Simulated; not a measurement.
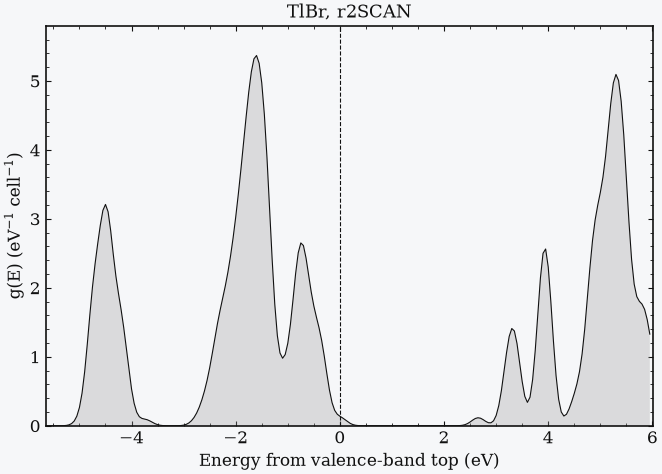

Density of states. Energies are counted from the top of the valence band. The curve is built from the levels of the k mesh with Gaussians 0.3 eV wide, which also blur the band edges.

The input:

```
crystal:
  lattice:
    - [0.0, 3.3908317466, 3.3908317466]
    - [3.3908317466, 0.0, 3.3908317466]
    - [3.3908317466, 3.3908317466, 0.0]
  atoms:
    - { symbol: Tl, position: [0.0, 0.0, 0.0] }
    - { symbol: Br, position: [0.5, 0.5, 0.5] }
kpoints:
  mp_grid: { grid: [6, 6, 6] }
  band_path:
    path:
      - [0.0, 0.0, 0.0]
      - [0.5, 0.0, 0.5]
      - [0.625, 0.25, 0.625]
      - [0.375, 0.375, 0.75]
      - [0.5, 0.5, 0.5]
      - [0.5, 0.25, 0.75]
      - [0.0, 0.0, 0.5]
    npoints: 1
hamiltonian:
  xc: r2scan
scf:
  occupations: { method: fixed }
  n_extra_bands: 4
output:
  forces: true
  stress: true
  eigenvalues: true
  write_density: true
  write_potential: true
  elf: true
  volumetric_format: npy
```

Command:
```bash
dft run input.yaml --threads 4 --pin off --max-ram 4608MiB --backend cpu --events-out ev --progress --plain --runs-dir out
```

Q: Metal or insulator, going by the density of states?

A: There is a gap; over the k points computed it is 2.66 eV (direct among those points).

Q: Where is the tallest peak of the filled states in the window?

A: Within the window shown, the tallest peak of the filled states lies 1.6 eV under the valence-band top, at about 5.4 states per eV and cell.

Spin-orbit coupling is left out, which matters for Tl.

Timing: the r2SCAN single point behind this (2 atoms in its input) took 1.5 s on 4 threads of Arm Neoverse V1. The host was shared, and the program was a development build.
